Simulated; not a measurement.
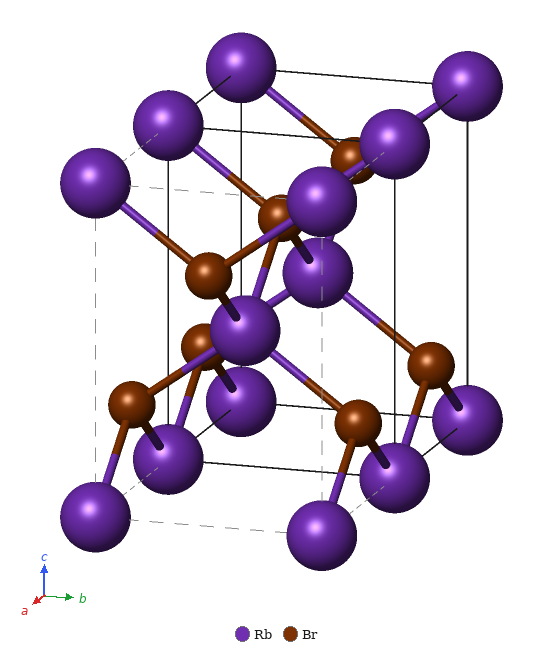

A ball-and-stick rendering, viewed slightly off an axis. A block of 2×1×1 cells is shown, with one conventional unit cell in solid outline.

RbBr, space group I-4m2 (No. 119), a = 5.33 Å, b = 5.33 Å, c = 7.74 Å, α = 90.00°, β = 90.00°, γ = 90.00°.

All computed values are from DFT, PBE, plane waves, PAW. Settings: a basis cut at 420 eV, k-points about 0.24 Å⁻¹ apart, Fermi-Dirac smearing of 0.02 eV, no spin polarisation.

**What is the band gap, if any?**

An insulator at this level, with a gap of 4.14 eV, indirect; the smallest direct gap is 4.26 eV.

**How far is the cell from zero pressure?**

The computed pressure is 0.7 GPa (compressed: it would expand).

The cell started as a structure type filled with these elements by a generator (whether the compound takes this form wasn't checked). The cell was then strained or its atoms displaced on purpose. A calculation with the program used it as input.

Cost: the PBE single point behind this (2 atoms in its input) took 1.6 s of wall time on 4 threads (processor not recorded). The program was a development build.
